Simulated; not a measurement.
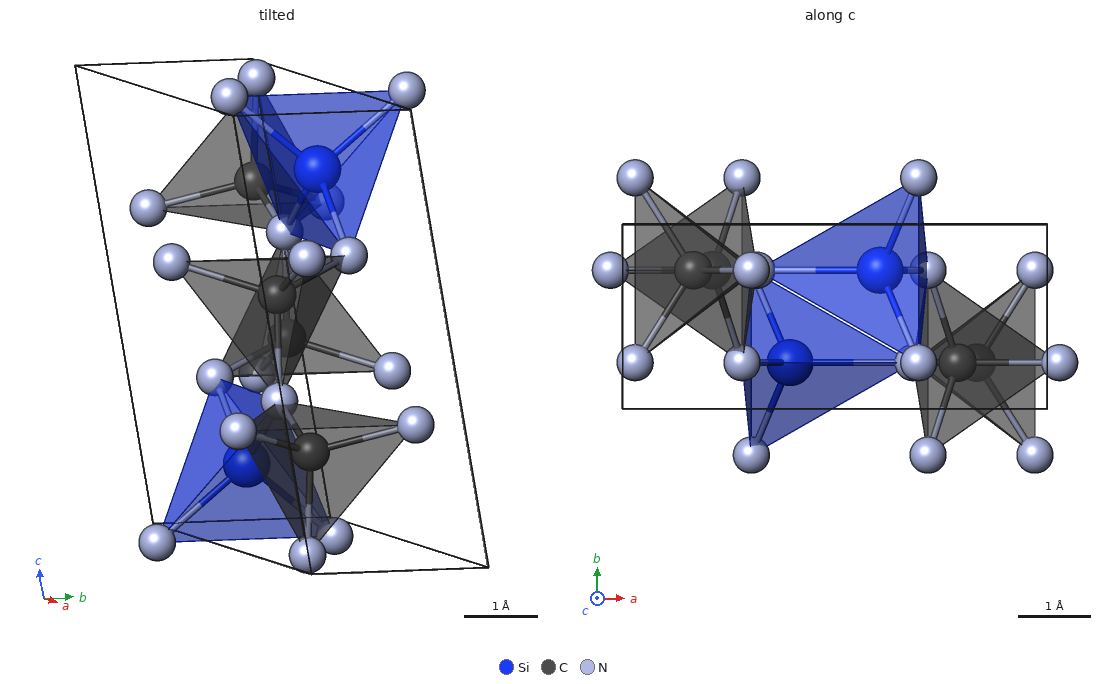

Drawn in the polyhedral manner and seen slightly off an axis and along the c axis. The wireframe shows the conventional unit cell. Some atoms of the next cells are drawn as well.

SiC2N4, space group P2_1/m (No. 11), a = 6.78 Å, b = 2.58 Å, c = 6.87 Å, α = 90.00°, β = 119.10°, γ = 90.00°.

Calculation details: DFT, r2SCAN, plane waves, PAW; a plane-wave cutoff of 500 eV, k-points about 0.30 Å⁻¹ apart, no spin polarisation.

How large a gap does the method give, if there is one?

A semiconductor at this level, with a gap of 2.99 eV, indirect; the smallest direct gap is 3.23 eV.

What is the optical dielectric constant?

ε∞ averages 4.8.

Starting structure: a structure type filled with these elements by a generator (whether the compound takes this form wasn't checked). Earlier steps of the study, as a rule a relaxation of our own, may have changed the cell and positions, so they can lie some per cent off the listed ones. It was run through an electronic-structure code as a DFT input.

Time and hardware: the run behind this (14 atoms in its input) took 66 s of wall time on one NVIDIA H100 GPU, with 2 threads of AMD EPYC 7R13 (Zen 3). The host was shared, so the time is rough. The program was a development build.
